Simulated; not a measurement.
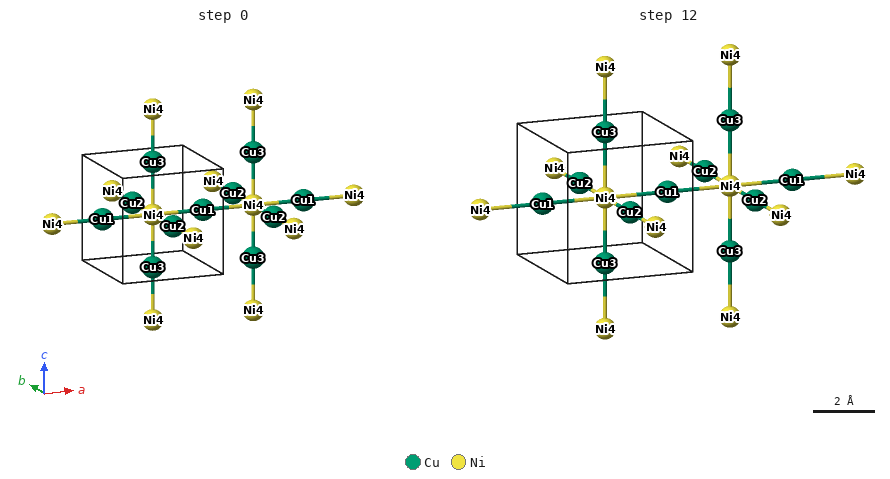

The structure of a crystal of Cu₃Ni (a generated structure, set up in Pm-3m) (coarse preliminary run) before (left) and after (right) a relaxation, at one scale.

The picture is a ball-and-stick view of the cell of the calculation, repeated 2 × 1 × 1 with one cell outlined, seen slightly off an axis.

All numbers below come from an electronic-structure code, DFT PBE, scalar-relativistic, plane waves, PAW. Settings: plane-wave cutoff 420 eV; k-point mesh 6 × 6 × 6; occupations gaussian; smearing width 0.1 eV; collinear spin; cell and atoms relaxed; force threshold 0.04 eV/Å; at most 70 steps.

Describe what moved and what it gained.

The atoms keep their places relative to the cell (all moves are under 0.005 Å). The drawn cell changes as follows: a = b = c 3.589 → 4.462 Å (+24.3 %); the volume changes by +92.0 %. Some distances before and after: Cu1–Cu2 2.538 → 3.155 Å, Cu1–Ni4 1.795 → 2.231 Å. The space group stays Pm-3m (No. 221). Over 9 accepted moves (12 points after the start) the energy falls by 2824 meV per atom. All forces vanish by symmetry, so only the cell relaxes. The pressure goes from 156.42 to 0.08 GPa. The SCF was repeated 3 times at an unchanged geometry on a basis and grid sized afresh for the cell, which shifted the energy by 171 meV per atom at most. The program noted that the starting moments weren't kept. The run may lie on a higher electronic state than the lowest, so the end point isn't shown to be the ground-state structure.

The PBE cell relaxation behind this (4 atoms in its input) took 2 min of wall time on one thread of Arm Neoverse V2, with a peak memory of 0.44 GiB. The command was `dft run input.yaml --threads 1 --pin off --max-ram 2560MiB --backend cpu --events-out ev --progress --plain --runs-dir out`. The host was shared, so the time is rough. The program was a development build.
